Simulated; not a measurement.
# PbSe (Clausthalite, Fm-3m) under biaxial strain in the (111) plane

Aim: how do the optical modes of PbSe (Clausthalite, Fm-3m) shift and split under this strain?

Program: an electronic-structure code. Level of theory: DFT LDA, scalar-relativistic, plane waves, PAW; PAW set soft_1. Results are calculated unless marked as measured.

**1. The structure**

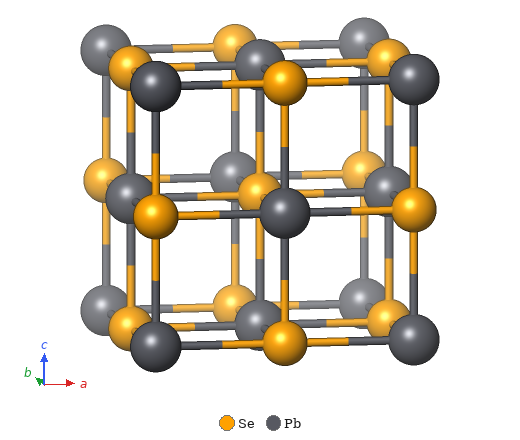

Start, viewed slightly off an axis; selenium orange, lead dark grey. This picture shows the conventional cell, with its axes. Some periodic images of atoms are drawn too.

**2. Relaxation**

The cell and atoms are relaxed, since residual forces and stress would shift the frequencies.

input.yaml

```yaml
crystal:
  lattice:
    - [0.0, 3.06065, 3.06065]
    - [3.06065, 0.0, 3.06065]
    - [3.06065, 3.06065, 0.0]
  atoms:
    - { symbol: Se, position: [0.5, 0.5, 0.5] }
    - { symbol: Pb, position: [0.0, 0.0, 0.0] }
kpoints:
  mp_grid: { grid: [10, 10, 10] }
hamiltonian:
  xc: lda
  pseudopotentials: { kind: paw, paw: { folder: soft_1 }, xc_functional: pbe }
scf:
  occupations: { method: gaussian, width: 0.01 }
output:
  forces: true
  stress: true
  eigenvalues: true
relax:
  adjacent_minimum: "off"
  f_tol: 0.005
  max_steps: 80
  cell: { stress_tol: 0.05 }
```

On the command line:

```sh
$ dft run input.yaml --threads 4 --pin off --max-ram 10240MiB --backend cpu --events-out ev --progress --plain --runs-dir out
```

Numbers of over 12 decimals in the logs are rounded to 6 here.

The program printed:

```text
Engine: dft, x86_64-unknown-linux-gnu
Pseudopotentials: kind: paw
Pseudopotential: Se, paw, valence charge 16, recommended cutoff 420 eV (normal), soft_1/Se.paw
Pseudopotential: Pb, paw, valence charge 14, recommended cutoff 420 eV (normal), soft_1/Pb.paw
Functional definition: SPW92
  exchange = slater_x
  correlation = pw_c
Crystal: 2 atoms, lattice volume = 57.342 Å³
Basis set: ecut = 420 eV, 1139 PW (Γ)
Bands: 19, of which v1, the nominal top of the filled ones, is band 15 counted from 1 (14 counted from 0)
Symmetry: 48 space group operations
Space group: Fm-3m (ITA 225), of the structure as read, at distance tolerance 3.9e-5 Å
k-points: 47 of 1000
Non-local potential: Se, projectors of the file, l = 0: 2, l = 1: 2, l = 2: 3, l = 3: 1
Non-local potential: Pb, projectors of the file, l = 0: 2, l = 1: 2, l = 2: 2, l = 3: 1
PAW form: soft (Blöchl's): semilocal exchange-correlation on the pseudo side does not see the compensation charge
PAW frozen core: Se, regenerated for the run's functional, and the local potential with it (the file was generated under x = pbe(κ = 0.804, μ = 0.219515), c = pbe(β = 0.066725))
PAW frozen core: Pb, regenerated for the run's functional, and the local potential with it (the file was generated under x = pbe(κ = 0.804, μ = 0.219515), c = pbe(β = 0.066725))
PAW one-centre angular grid: Se, 590 points (default); XC on 64 Gauss nodes
PAW one-centre angular grid: Pb, 590 points (default); XC on 64 Gauss nodes
Initial density: superposition of atomic densities (chi_scale 0.1, normalization cell, long waves kept (reshape's long-wave potential 0.00 eV rms))
Initial wavefunctions: pseudopotential atomic-orbital guess
Functional: x = slater, c = lda
SCF iter   1: F=—  HF=-16988.541381 eV  |F-HF|=—  |Δ(HF+E_count)|=         —  Δρ=2.02e-2  dr2=3.73e-1  ethr=3.10e-3  ⟨swp⟩=6.9  Hψ=4477  notcnv=0
preconditioner: auto → none  [insulator: Δε(μ)=0.396 eV  Ē_g=15.143 eV  σ=0.010 eV  W_gap=1.00  n_scr=14 (ndim 8)  ℏωp=21.9 eV  f_vac=0.000  D(μ)=0.00/eV (n_scr^D=0)  ε∞_Penn≈3.1]
SCF iter   2: F=—  HF=-16988.459046 eV  |F-HF|=—  |Δ(HF+E_count)|=   8.23e-2  Δρ=9.71e-3  dr2=8.27e-2  ethr=1.24e-3  ⟨swp⟩=2.0  Hψ=1438  notcnv=0
SCF iter   3: F=—  HF=-16988.437164 eV  |F-HF|=—  |Δ(HF+E_count)|=   2.19e-2  Δρ=9.03e-4  dr2=3.10e-4  ethr=2.76e-4  ⟨swp⟩=2.5  Hψ=1255  notcnv=0
SCF iter   4: F=—  HF=-16988.436968 eV  |F-HF|=—  |Δ(HF+E_count)|=   1.96e-4  Δρ=2.96e-4  dr2=1.93e-5  ethr=1.03e-6  ⟨swp⟩=2.0  Hψ=2034  notcnv=0
SCF iter   5: F=—  HF=-16988.436966 eV  |F-HF|=—  |Δ(HF+E_count)|=   1.94e-6  Δρ=8.78e-5  dr2=2.52e-6  ethr=6.45e-8  ⟨swp⟩=2.0  Hψ=1598  notcnv=0
SCF iter   6: F=-16988.436965 eV  HF=-16988.436965 eV  |F-HF|=2.28e-8  |Δ(HF+E_count)|=   4.07e-7  Δρ=1.97e-5  dr2=6.30e-8  ethr=3.33e-10  ⟨swp⟩=4.3  Hψ=4691  notcnv=0
SCF 1 converged in 6 iterations: F = -16988.436965 eV  dr2 = 6.30e-8
  greatest PAW one-centre occupation: 1.000 electrons in one spin orbital (limit 2), on the Se atom at site 0 (counted from 0), in its partial waves of l = 2
relax step   1: F+E_penalty+E_count = -16988.43696518 eV  Δ(F+E_penalty+E_count) = +0.000e0 eV  max|allowed force component| = 4.240e-30 eV/Å  Δτ_max = 0.0000 Å  P = -2.100 GPa  Ω = 57.342 Å³  (6 SCF iters, dr2 threshold 1.00e-7 eV, accepted)
Crystal: 2 atoms, lattice volume = 53.999 Å³
Basis set: ecut = 420 eV, 1067 PW (Γ)
Initial density: handed on by an earlier stage of this run
Initial wavefunctions: those handed on with the density
iter 1 solved again at ethr=4.56e-6 eV; its pass at ethr=3.10e-3 eV (dr2=1.37e-3 eV) is discarded
SCF iter   1: F=—  HF=-16988.448495 eV  |F-HF|=—  |Δ(HF+E_count)|=         —  Δρ=1.33e-3  dr2=1.29e-3  ethr=4.56e-6  ⟨swp⟩=2.5  Hψ=6004  notcnv=0
preconditioner: auto → none  [insulator: Δε(μ)=0.017 eV  Ē_g=15.415 eV  σ=0.010 eV  W_gap=0.77  n_scr=14 (ndim 8)  ℏωp=22.6 eV  f_vac=0.009  D(μ)=0.44/eV (n_scr^D=0)  ε∞_Penn≈3.1]
SCF iter   2: F=—  HF=-16988.448202 eV  |F-HF|=—  |Δ(HF+E_count)|=   2.93e-4  Δρ=6.54e-4  dr2=2.88e-4  ethr=4.31e-6  ⟨swp⟩=2.0  Hψ=1108  notcnv=0
SCF iter   3: F=—  HF=-16988.448141 eV  |F-HF|=—  |Δ(HF+E_count)|=   6.18e-5  Δρ=9.21e-5  dr2=2.66e-6  ethr=9.59e-7  ⟨swp⟩=2.0  Hψ=1265  notcnv=0
SCF iter   4: F=—  HF=-16988.448138 eV  |F-HF|=—  |Δ(HF+E_count)|=   2.90e-6  Δρ=3.11e-5  dr2=1.72e-7  ethr=8.88e-9  ⟨swp⟩=2.0  Hψ=1598  notcnv=0
iter 5 did not close the SCF: its close was put off for the readings that it lacked (scf_convergence_deferred on its scf_iter line)
SCF iter   5: F=-16988.448138 eV  HF=-16988.448138 eV  |F-HF|=3.79e-9  |Δ(HF+E_count)|=   2.03e-8  Δρ=3.08e-6  dr2=2.77e-9  ethr=5.72e-10  ⟨swp⟩=2.0  Hψ=1598  notcnv=0
SCF iter   6: F=-16988.448138 eV  HF=-16988.448138 eV  |F-HF|=2.58e-10  |Δ(HF+E_count)|=   1.92e-9  Δρ=8.12e-7  dr2=3.59e-10  ethr=9.23e-12  ⟨swp⟩=1.0  Hψ=2697  notcnv=0
SCF 2 converged in 6 iterations: F = -16988.448138 eV  dr2 = 3.59e-10
relax step   2: F+E_penalty+E_count = -16988.44813767 eV  Δ(F+E_penalty+E_count) = -1.117e-2 eV  max|allowed force component| = 1.972e-29 eV/Å  Δτ_max = 0.0000 Å  P = +1.199 GPa  Ω = 53.999 Å³  energy of the carried Pulay correction = +5.148e-4 eV  (6 SCF iters, dr2 threshold 2.00e-7 eV, accepted)
Crystal: 2 atoms, lattice volume = 55.168 Å³
iter 1 solved again at ethr=8.09e-7 eV; its pass at ethr=3.10e-3 eV (dr2=2.43e-4 eV) is discarded
SCF iter   1: F=—  HF=-16988.452308 eV  |F-HF|=—  |Δ(HF+E_count)|=         —  Δρ=5.00e-4  dr2=1.90e-4  ethr=8.09e-7  ⟨swp⟩=2.5  Hψ=6151  notcnv=0
preconditioner: auto → none  [insulator: Δε(μ)=0.059 eV  Ē_g=15.321 eV  σ=0.010 eV  W_gap=1.00  n_scr=14 (ndim 8)  ℏωp=22.4 eV  f_vac=0.016  D(μ)=0.00/eV (n_scr^D=0)  ε∞_Penn≈3.1]
SCF iter   2: F=—  HF=-16988.452265 eV  |F-HF|=—  |Δ(HF+E_count)|=   4.29e-5  Δρ=2.44e-4  dr2=3.25e-5  ethr=6.34e-7  ⟨swp⟩=2.0  Hψ=1240  notcnv=0
SCF iter   3: F=—  HF=-16988.452261 eV  |F-HF|=—  |Δ(HF+E_count)|=   4.26e-6  Δρ=1.05e-4  dr2=6.91e-6  ethr=1.08e-7  ⟨swp⟩=2.9  Hψ=1590  notcnv=0
SCF iter   4: F=-16988.452260 eV  HF=-16988.452260 eV  |F-HF|=3.82e-10  |Δ(HF+E_count)|=   8.38e-7  Δρ=1.61e-5  dr2=5.73e-8  ethr=6.67e-10  ⟨swp⟩=4.4  Hψ=4208  notcnv=0
SCF 3 converged in 4 iterations: F = -16988.452260 eV  dr2 = 5.73e-8
relax step   3: F+E_penalty+E_count = -16988.45225967 eV  Δ(F+E_penalty+E_count) = -4.122e-3 eV  max|allowed force component| = 1.512e-30 eV/Å  Δτ_max = 0.0000 Å  P = -0.031 GPa  Ω = 55.168 Å³  energy of the carried Pulay correction = +3.297e-4 eV  (4 SCF iters, dr2 threshold 2.00e-7 eV, accepted)
Initial wavefunctions: pseudopotential atomic-orbital guess (no wavefunctions were taken with the density)
iter 1 solved again at ethr=5.82e-8 eV; its pass at ethr=3.10e-3 eV (dr2=1.74e-5 eV) is discarded
SCF iter   1: F=—  HF=-16988.451942 eV  |F-HF|=—  |Δ(HF+E_count)|=         —  Δρ=4.30e-5  dr2=1.65e-7  ethr=5.82e-8  ⟨swp⟩=3.5  Hψ=7317  notcnv=0
preconditioner: auto → none  [insulator: Δε(μ)=0.058 eV  Ē_g=15.325 eV  σ=0.010 eV  W_gap=1.00  n_scr=14 (ndim 8)  ℏωp=22.4 eV  f_vac=0.016  D(μ)=0.00/eV (n_scr^D=0)  ε∞_Penn≈3.1]
SCF iter   2: F=—  HF=-16988.451942 eV  |F-HF|=—  |Δ(HF+E_count)|=   3.83e-7  Δρ=2.13e-5  dr2=3.99e-8  ethr=5.49e-10  ⟨swp⟩=2.0  Hψ=1595  notcnv=0
SCF iter   3: F=—  HF=-16988.451942 eV  |F-HF|=—  |Δ(HF+E_count)|=   3.04e-8  Δρ=4.88e-6  dr2=8.13e-9  ethr=1.33e-10  ⟨swp⟩=2.1  Hψ=1113  notcnv=0
SCF iter   4: F=—  HF=-16988.451942 eV  |F-HF|=—  |Δ(HF+E_count)|=  6.33e-10  Δρ=1.29e-6  dr2=1.03e-9  ethr=2.71e-11  ⟨swp⟩=2.8  Hψ=1532  notcnv=0
SCF iter   5: F=-16988.451942 eV  HF=-16988.451942 eV  |F-HF|=1.09e-11  |Δ(HF+E_count)|=  3.06e-10  Δρ=2.67e-7  dr2=1.83e-11  ethr=1.00e-12  ⟨swp⟩=4.9  Hψ=4870  notcnv=0
SCF 4 converged in 5 iterations: F = -16988.451942 eV  dr2 = 1.83e-11
relax step   4: F+E_penalty+E_count = -16988.45194164 eV  Δ(F+E_penalty+E_count) = +3.180e-4 eV  max|allowed force component| = 2.627e-30 eV/Å  Δτ_max = 0.0000 Å  P = -0.033 GPa  Ω = 55.168 Å³  stress off target by 3.26e-2 GPa  SCF on the basis re-selected at this cell (its energy is not comparable with the rows above)  (5 SCF iters)
basis re-selected at this cell: Δ(F+E_penalty+E_count) = +3.180e-4 eV, ΔP = -0.001 GPa vs the last step (what re-selecting the basis moved, of the pressure what is left beyond the Pulay correction that the steps carried, after the strain that the cell walked since its last selection, with what the two solves' SCF thresholds leave and, on support functions, any second-order correction that the steps lacked; it is no m [...]
SCF converged after 5 iterations
Free energy (F): -16988.451942 eV
Harris-Foulkes:  -16988.451942 eV  (|F-HF|=1.09e-11)
Internal energy: -16988.451942 eV  (E = F + TS)
E sigma→0 (E₀):  -16988.451942 eV
Fermi energy:    9.288013 eV
--- Per-component energies (eV) ---
  E_band       = -423.557680
  E_kinetic    = 404.605412
  E_local      = -3666.318028  (includes V_loc(G=0)·N_el)
  E_nonlocal   = -40.968611
  E_hartree    = 1786.495416
  E_xc         = -290.401987
  E_vxc        = -230.887854  (∫ρ·V_xc dr)
  E_paw        = -12133.242461  (= ΣΔE_a)
  E_vpaw       = -462.978955  (= ΣTr[D̂ρ^β])
  E_aug_tail   = -0.000354  (compensation charges beyond the density's cutoff)
  E_ewald      = -3050.761064
  E_core_change = 2.139736  (= ΣΔE_core)
  E_smearing   = -0.000000  (= −TS)
  E_closure    = 0.000000  (closes the sum)
  Σ components = -16988.451942   (vs F -16988.451942, Δ=0.00e0)
--- Forces (eV/Å), atoms counted from 1 ---
  atom   1  Se    -0.00000000     0.00000000    -0.00000000
  atom   2  Pb    -0.00000000     0.00000000     0.00000000
  max |Σ_I F_I| component: 5.26e-30 eV/Å
--- Stress (GPa, compression-positive) ---
       -0.032648      -0.000000      -0.000000
       -0.000000      -0.032648      -0.000000
       -0.000000      -0.000000      -0.032648
  P = ⅓ Tr σ = -0.0326 GPa (-0.326 kbar)
--- Band table (eV; the first three rows and the last of 47) ---
  k-point 0: bands = [... 11 lower, 2.8590, 7.2143, 7.2143, 7.2143, 13.9346, 13.9346, 13.9346, 15.6754]
  k-point 1: bands = [... 11 lower, 2.5700, 7.2432, 7.2432, 7.4195, 13.1387, 13.4451, 13.4451, 15.4965]
  k-point 2: bands = [... 11 lower, 1.8774, 7.3292, 7.3292, 7.8706, 11.8747, 12.5163, 12.5163, 15.4695]
  k-point 46: bands = [... 11 lower, 1.0245, 4.4480, 5.0020, 7.9898, 11.4909, 13.7529, 14.5167, 16.2368]
--- Relaxed structure (3 steps of the walk, 3 accepted, 1 SCFs on fresh bases) ---
  F+E_penalty+E_count = -16988.45194164 eV   max|allowed force component| = 2.627e-30 eV/Å   (the final SCF, on the basis selected at the relaxed cell)
  cell:  # Å, volume = 55.1677 Å³
    - [0, 3.021470, 3.021470]
    - [3.021470, 0, 3.021470]
    - [3.021470, 3.021470, 0]
  atoms:
    - { symbol: Se, position: [0.5, 0.5, 0.5] }
    - { symbol: Pb, position: [0, 0, 0] }
```

Run time: 9.1 s. Hardware: 4 threads of AMD EPYC (Zen 3), shared host; peak memory 0.4 GiB; 22 s of CPU time.

Step by step:

```
step  energy less that of the first step (eV)  largest force component (eV/Å)  pressure (GPa)  volume (Å³)
   1                                   0.0000                          0.0000           -2.10        57.34
   2                                  -0.0112                          0.0000            1.20        54.00
   3                                  -0.0153                          0.0000           -0.03        55.17
  4*                                  -0.0150                          0.0000           -0.03        55.17
```

Relaxation steps marked * repeat the geometry before them on a plane-wave basis chosen anew for their cell, so energy and pressure can jump there.

Forces are held to the 48 operations that the run works with; a distortion that breaks them can't arise in this run.

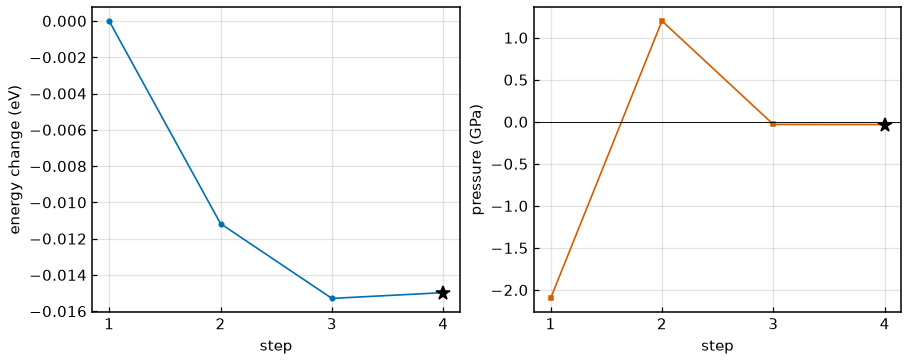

Energy and pressure along the relaxation. Stars mark steps on a basis chosen anew.

```
conventional cell, symmetrised  before  after  change
                         a (Å)   6.121  6.043  -1.3 %
                         b (Å)   6.121  6.043  -1.3 %
                         c (Å)   6.121  6.043  -1.3 %
              volume (Å³/atom)   28.67  27.58  -3.8 %
```

Final coordinates:

```cif
data_structure
_symmetry_space_group_name_H-M 'P 1'
_symmetry_Int_Tables_number 1
_cell_length_a 4.2730
_cell_length_b 4.2730
_cell_length_c 4.2730
_cell_angle_alpha 60.000
_cell_angle_beta 60.000
_cell_angle_gamma 60.000
_cell_volume 55.17
loop_
_atom_site_label
_atom_site_type_symbol
_atom_site_fract_x
_atom_site_fract_y
_atom_site_fract_z
_atom_site_occupancy
Se1 Se 0.50000 0.50000 0.50000 1
Pb2 Pb 0.00000 0.00000 0.00000 1
```

Numbers from this step:

```
pressure          : -0.03265 GPa
volume per atom   : 27.58 Å³
gap on the k-mesh : 0.05845 eV
```

In this step the volume went from 28.67 to 27.58 Å³/atom.

**3. Tight relaxation**

Phonons need small forces and stress, so the relaxation is finished with tight tolerances on 12×12×12 k points.

input.yaml, the sections that differ from step 2:

```yaml
crystal:
  lattice:
    - [0.0, 3.0214696028, 3.0214696028]
    - [3.0214696028, 0.0, 3.0214696028]
    - [3.0214696028, 3.0214696028, 0.0]
  atoms:
    - { symbol: Se, position: [0.5, 0.5, 0.5] }
    - { symbol: Pb, position: [0.0, 0.0, 0.0] }
kpoints:
  mp_grid: { grid: [12, 12, 12] }
output:
  forces: true
  stress: true
  eigenvalues: true
  write_density: true
  write_potential: true
  elf: true
  volumetric_format: npy
relax:
  adjacent_minimum: "off"
  f_tol: 0.001
  max_steps: 60
  cell: { stress_tol: 0.01 }
# hamiltonian, scf: as in step 2
```

The program printed:

```text
[...]
Crystal: 2 atoms, lattice volume = 55.168 Å³
Basis set: ecut = 420 eV, 1067 PW (Γ)
Bands: 19, of which v1, the nominal top of the filled ones, is band 15 counted from 1 (14 counted from 0)
Symmetry: 48 space group operations
[...]
k-points: 72 of 1728
[...]
k-point 71: bands = [... 11 lower, 0.9759, 4.7181, 4.7181, 8.4065, 11.0081, 14.1517, 14.1517, 16.9940]
--- Relaxed structure (3 steps of the walk, 3 accepted, 1 SCFs on fresh bases) ---
[...]
cell:  # Å, volume = 55.1400 Å³
    - [0, 3.020964, 3.020964]
    - [3.020964, 0, 3.020964]
    - [3.020964, 3.020964, 0]
  atoms:
    - { symbol: Se, position: [0.500000, 0.500000, 0.500000] }
    - { symbol: Pb, position: [0, 0, 0] }
[key lines of the parts left out:]
SCF converged after 4 iterations
Free energy (F): -16988.451681 eV
Fermi energy:    9.296223 eV
P = ⅓ Tr σ = -0.0001 GPa (-0.001 kbar)
```

Run time: 11 s. Hardware: 4 threads; peak memory 0.43 GiB; 29 s of CPU time.

Little changed from the start: no atom moved by 0.005 Å and no cell edge by 0.1 %.

Numbers from this step:

```
pressure          : -8.43e-5 GPa
volume per atom   : 27.57 Å³
gap on the k-mesh : 0.05652 eV
```

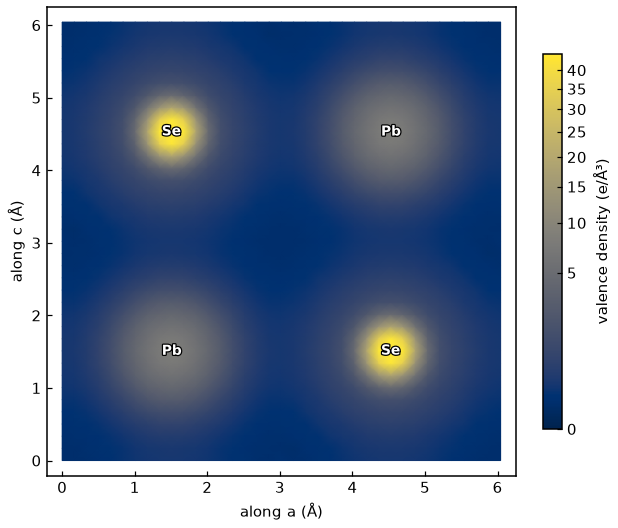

Valence density in the ac plane of the conventional cell at fractional y = 0.000, with atoms of Se and Pb within 0.2 Å of it. It is the smooth field of the valence electrons, not physical close to the nuclei. The map starts off the cell's origin, so that atoms lie inside it. The colour scale is stretched toward low values.

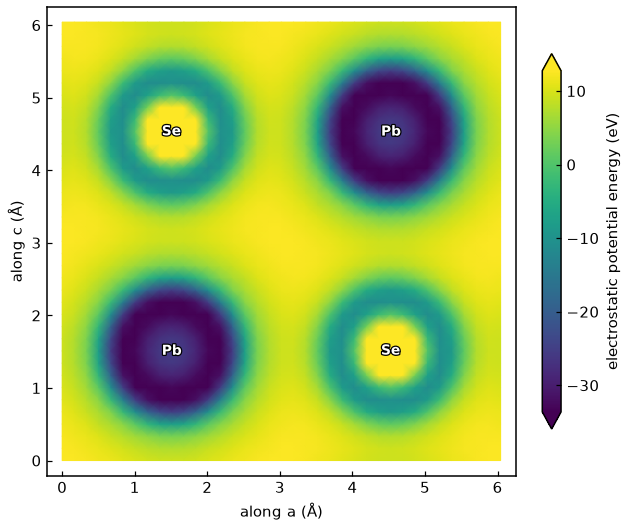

Electrostatic potential energy in the ac plane of the conventional cell at fractional y = 0.000, with atoms of Se and Pb within 0.2 Å of it. With pseudopotentials it is smooth inside the atoms' cores, unlike the true potential. The map starts off the cell's origin, so that atoms lie inside it.

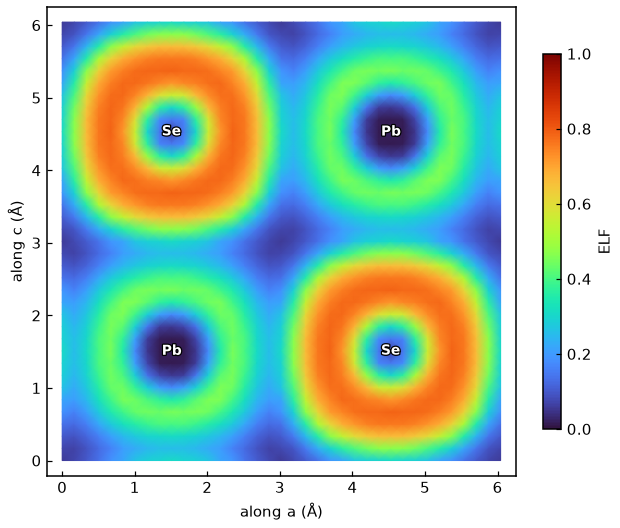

ELF in the ac plane of the conventional cell at fractional y = 0.000, with atoms of Se and Pb within 0.2 Å of it. It is the smooth field of the valence electrons, not physical close to the nuclei. The map starts off the cell's origin, so that atoms lie inside it.

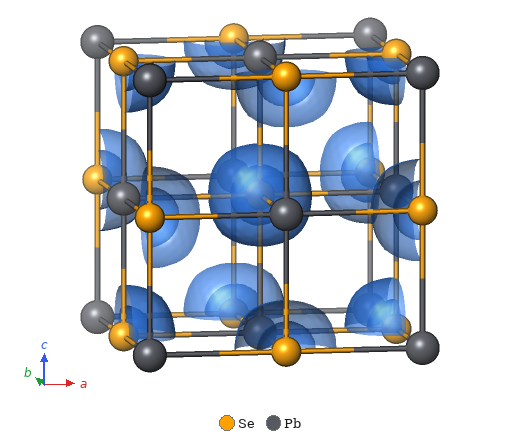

Surface of ELF = 0.71.

The forces vanish by symmetry and the pressure is 0.000 GPa, within the tolerances set. The cell now holds 27.57 Å³/atom.

(Continued in part 2 of 3.)

[Logs are printed without paths, hosts, clocks, repeated set-up lines and the standing remarks that a program may print on its own settings, such as how far it seeks lower states.]

[Hosts, paths, dates, database ids (printed as entryN), source tags and the programs' standing remarks are cut or masked in the printed files.]
